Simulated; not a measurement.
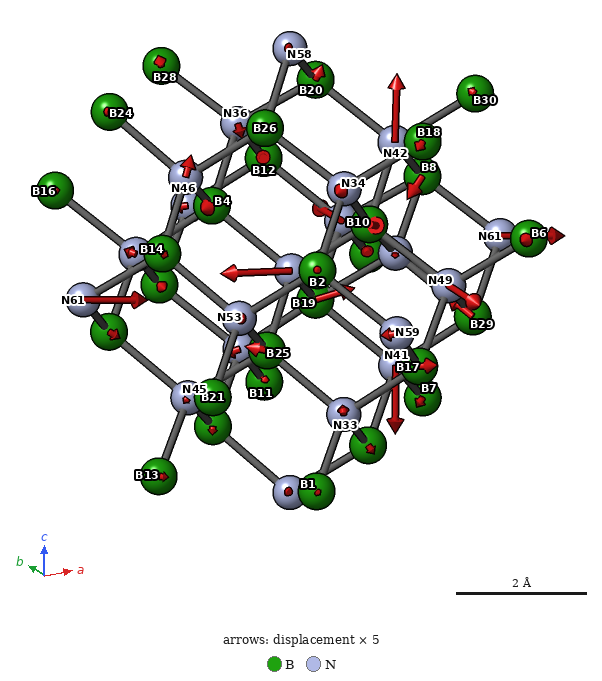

This is a relaxation of a defect cell of composition B32N33 (cell charge −3). The starting structure is drawn; red arrows show the displacements, magnified 5 times.

Style: ball-and-stick. Shown: the atoms within 4.2 Å of the atom that moves most (axes of the cell of the calculation (origin shifted)), from a free direction.

Level of theory: DFT, PBEsol, PAW, plane waves. (plane-wave cutoff 420 eV; k-point mesh 1 × 1 × 1; mesh shifted by (0.25, 0.25, 0.25); no spin polarisation; atoms relaxed in a fixed cell; force threshold 0.03 eV/Å; at most 80 steps)

Atoms of which element are displaced furthest, and by how much?

Nitrogen: up to 0.24 Å, against 0.13 Å for boron.

What happened in the run?

After 4 geometry steps the energy has fallen by 10.182 eV per cell of the calculation. Largest force component: 10 eV/Å at the start, 0.017 eV/Å at the end. An N atom moves most: 0.24 Å roughly along −a. By element the largest moves are N 0.24 Å, B 0.13 Å. The lattice vectors keep their values. Some distances before and after: B–N 1.502 → 1.688 Å, B–N 1.560 → 1.735 Å, B–N 1.523 → 1.688 Å, B–N 1.546 → 1.688 Å. Bond angles that change, for instance: B–N–B 109.8° → 87.9°, B–N–B 108.9° → 87.9°, B–N–B 106.6° → 87.9°.

Limits of the set-up: the periodic images lie only 7.2 Å apart, so the values are limited by the cell's size; the cell is charged, on a uniform background, and energies carry no finite-size correction.

Time and hardware: the PBEsol relaxation behind this (65 atoms in its input) took 17 s of wall time on 7 threads of Arm Neoverse V2. Command: `dft run in.yaml --threads 7 --pin off --max-ram 13300MiB --runs-dir r --events-out ev --progress --plain`. The host was shared with other jobs. The program was a development build.
